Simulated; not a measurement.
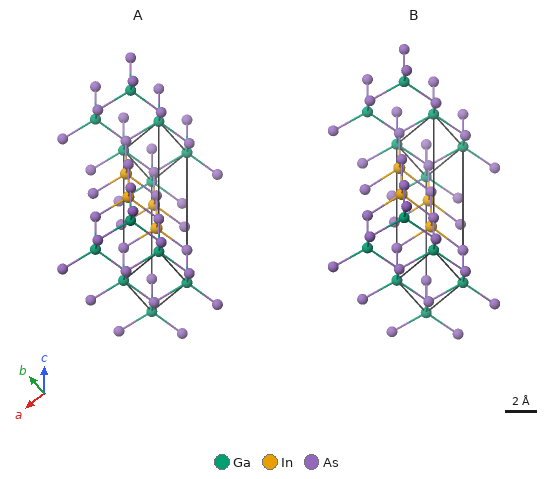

Two geometries of solid In$_{2}$GaAs$_{3}$ (a generated structure, set up in P3m1), drawn at one scale. One is the start of a relaxation, the other its converged end. The picture is a ball-and-stick view of the cell of the calculation, repeated 1 × 2 × 1 with one cell outlined, seen from a free direction.

Method: DFT, PBE, plane waves, PAW. Settings: plane-wave cutoff 420 eV; k-point mesh 6 × 6 × 2; occupations fermi dirac; smearing width 0.02 eV; no spin polarisation; cell and atoms relaxed; force threshold 0.005 eV/Å.

Q: Which of the two is the end point?

A: Structure B is the relaxed one. After 5 accepted moves (6 points after the start) the energy has fallen by 0.702 eV per cell of the calculation. The largest force component goes from 1.4 to 0.0016 eV/Å. Pressure: 9.65 GPa at the start and 0.01 GPa at the end. At 1 point the geometry stayed and the basis and grid were re-selected for the new cell (energy shift of 4.7 meV per cell of the calculation at most each time). An As atom moves most relative to the cell: 0.13 Å along −c. Largest moves by element: As 0.13 Å, In 0.07 Å. Ga stays in place. The drawn cell changes as follows: a = b 4.096 → 4.276 Å (+4.4 %), c 10.033 → 10.487 Å (+4.5 %); the volume changes by +13.9 %. Some distances before and after: As–In 2.508 → 2.678 Å, As–In 2.508 → 2.647 Å, As–Ga 2.508 → 2.580 Å, As–Ga 2.508 → 2.489 Å. Among the angles between lasting bonds that change: As–Ga–As 109.5° → 106.9°, Ga–As–In 109.5° → 106.9°, As–Ga–As 109.5° → 111.9°. The space group stays P3m1 (No. 156). The run took 32 s on 4 threads of AMD EPYC (Zen 3), on a shared host, peak memory 0.61 GiB.
